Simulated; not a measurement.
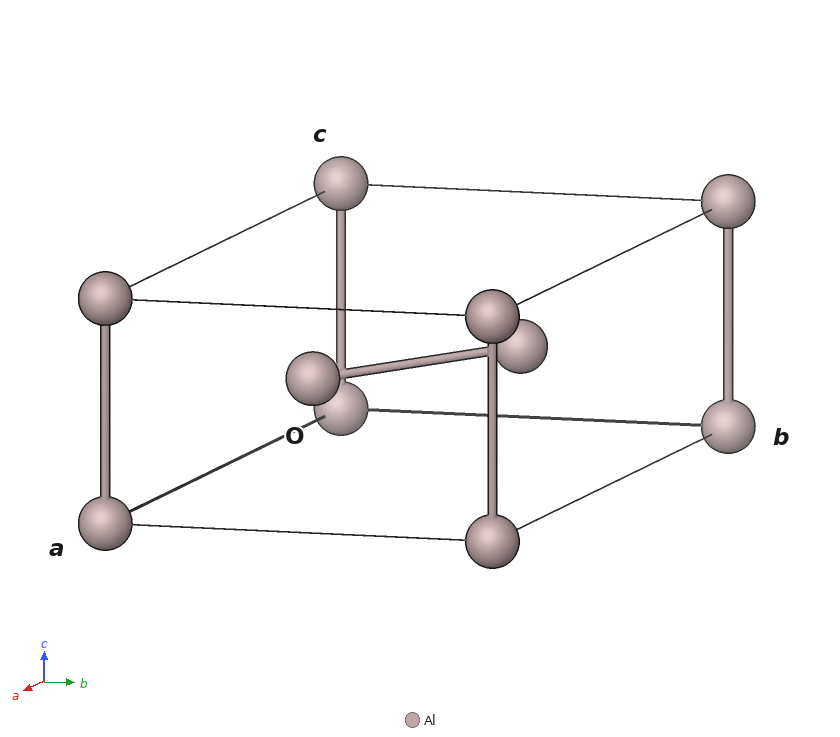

For Al, the geometry relaxed with DFT, r2SCAN, plane waves (500 eV) with PAW, scalar-relativistic; the starting structure was generated, so it need not be a known form of this composition: one unit cell is drawn above. All values are computed from the atomic coordinates in the standard setting (tolerance 0.002 Å).

```
Al
1.0
     4.51696    0.00000    0.00000
    -2.25848    3.91181    0.00000
     0.00000    0.00000    2.80134
Al
3
Direct
  0.00000 0.00000 0.00000
  0.33333 0.66667 0.50000
  0.66667 0.33333 0.50000
```

What is its point group?

Answer. 6/mmm (D6h), order 24, hexagonal system: one sixfold axis, six twofold axes, seven mirror planes, an inversion centre.

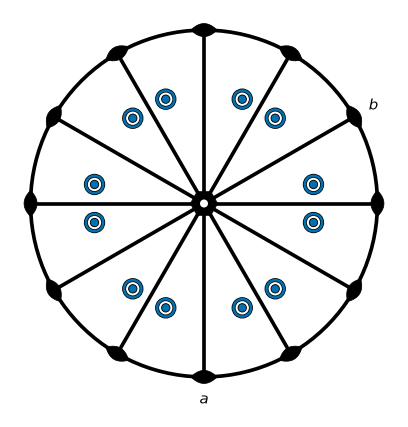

Stereographic projection: filled dots lie in the upper hemisphere, open rings in the lower; heavy lines are mirror planes (a heavy rim: a mirror in the plane of the page); lens, triangle, square and hexagon are 2-, 3-, 4- and 6-fold axes, a lens in an open square is −4, a triangle in an open hexagon −6; thin dashed diameters join the ends of axes that lie in the page; a small open circle marks inversion. The poles are one general form. The c axis points at the viewer.

What does this class allow?

Answer. Class 6/mmm is centrosymmetric, so neither piezoelectric nor pyroelectric; it is not chiral. Its Laue class is 6/mmm.

The r2SCAN relaxation behind this (3 atoms in its input) took 21 s on one thread of Intel Xeon Platinum 8259CL (Skylake/Cascade Lake). The command was `dft run input.yaml --threads 1 --pin off --max-ram 3584MiB --backend cpu --events-out ev --progress --plain --runs-dir out`. The host was shared with other jobs. The program was a development build.
